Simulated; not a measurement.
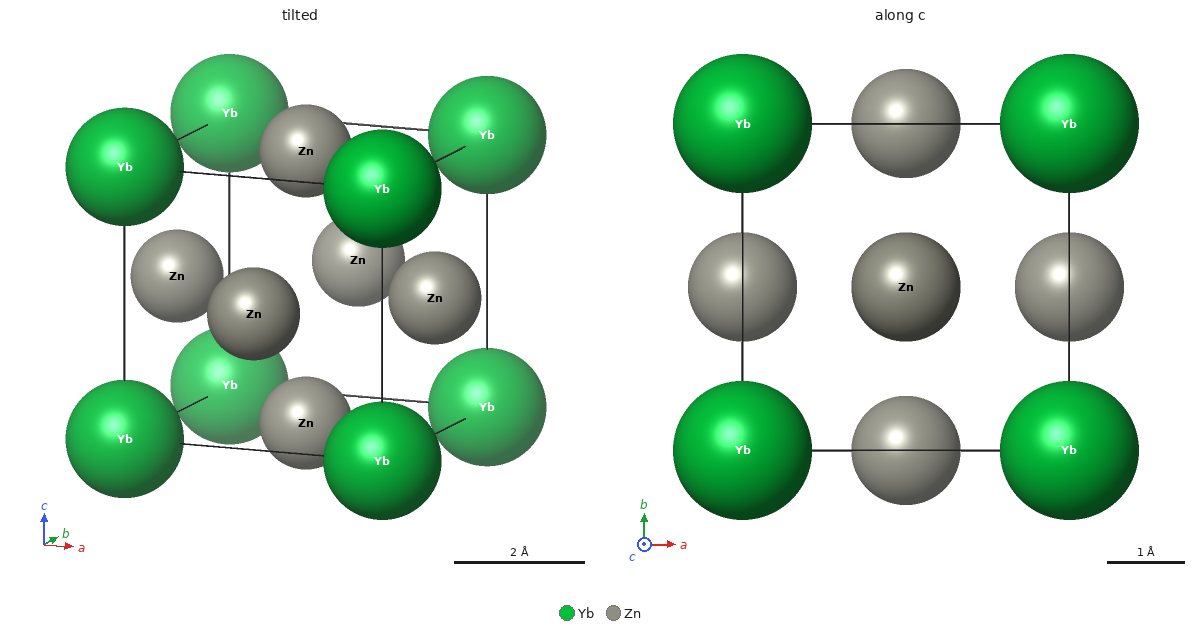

A spheres-only rendering, viewed slightly off an axis and along the c axis. The conventional unit cell is outlined; an atom on or near a face, edge or corner is repeated at each equivalent position.

YbZn3, Cu₃Au (L1₂) type, space group Pm-3m (No. 221), a = 4.281 Å, b = 4.281 Å, c = 4.281 Å, α = 90.00°, β = 90.00°, γ = 90.00°. It goes back to a structure type filled with these elements by a generator (whether the compound takes this form wasn't checked). Earlier steps of the study, as a rule a relaxation of our own, may have changed the cell and positions, so they can lie some per cent off the listed ones. It went into a calculation with the program.

This one geometry was computed with an electronic-structure code (DFT, plane waves, PAW) at five levels of theory: PBE, r2SCAN, LDA, PBE with spin-orbit coupling and PBEsol.

**Which level gives the highest pressure at this volume, and what does that say about its equilibrium volume?**

Highest: PBE (0.0 GPa) and PBE with spin-orbit coupling (-0.4 GPa), which points to the largest equilibrium volume. Lowest, with the smallest volume: LDA (-6.2 GPa). Levels within 0.5 GPa of each other can't be told apart.

**How does the band gap change with the level of theory?**

All levels give a metal.

**Collect the results in a table.**

| level | cutoff (eV) | k-mesh of the run's cell | gap (eV) | pressure (GPa) |
| --- | --- | --- | --- | --- |
| PBE | 420 | 8×8×8 | metal | 0.0 |
| r2SCAN | 500 | 8×8×8 | metal | -2.5 |
| LDA | 420 | 8×8×8 | metal | -6.2 |
| PBE with spin-orbit coupling | 420 | 8×8×8 | metal | -0.4 |
| PBEsol | 420 | 8×8×8 | metal | -3.6 |

Gaps are taken on the k-mesh, the band path or extra points of each run.

Wall times with 4 atoms in the input: LDA single point, 3.9 s; PBEsol single point, 4.6 s; r2SCAN single point, 12 s; PBE single point, 22 s; PBE single point with spin-orbit coupling, 46 s. They ran on 2 threads of Arm Neoverse V2. Launch command: `dft run input.yaml --threads 2 --pin off --max-ram 2662MiB --backend cpu --events-out ev --progress --plain --runs-dir out`. The times give a sense of scale, and aren't a controlled comparison. The hosts were shared, and the program was a development build.
